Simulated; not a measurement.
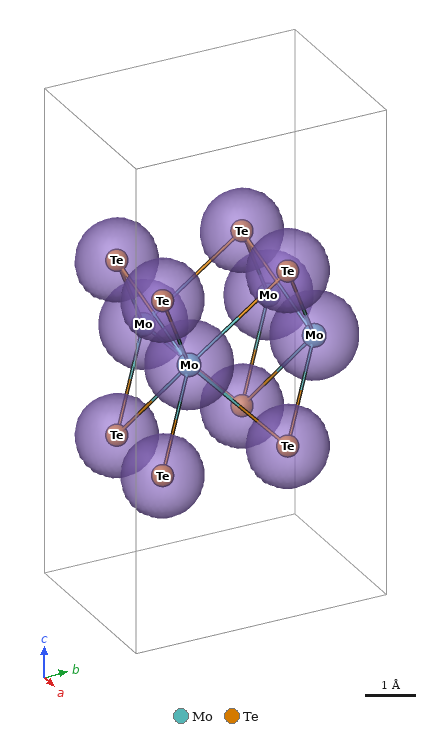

The picture shows: Te₂Mo (slab). Isosurface of the valence pseudo-density at 1 e/Å³ (purple), seen slightly off an axis. Sticks mark near contacts.

Started from the 2H monolayer prototype, which need not be the ambient phase; computed without spin polarisation.

Method: DFT, PBE, plane waves, PAW.

### Which contacts does the surface bridge?

At this value the density breaks into separate islands; it holds about 65 % of the electrons treated as valence (semicore included). It bridges none of the near contacts. It is pinched off along the shortest Te–Mo (2.74 Å) contacts. On the grid the lowest density along these lines, outside the cores, is 0.44 e/Å³ (Te–Mo, 2.74 Å).

### Does the calculation give a band gap?

It is gapped, with a Kohn–Sham gap of 1.1 eV at the computed k-points (the band edges may lie off the mesh, which would make the gap smaller).

Timing: the PBE relaxation behind this (3 atoms in its input) took 14 s (wall time) on 4 threads of Arm Neoverse V1, with a peak memory of 0.68 GiB. The host was shared, so the time is rough. The program was a development build.
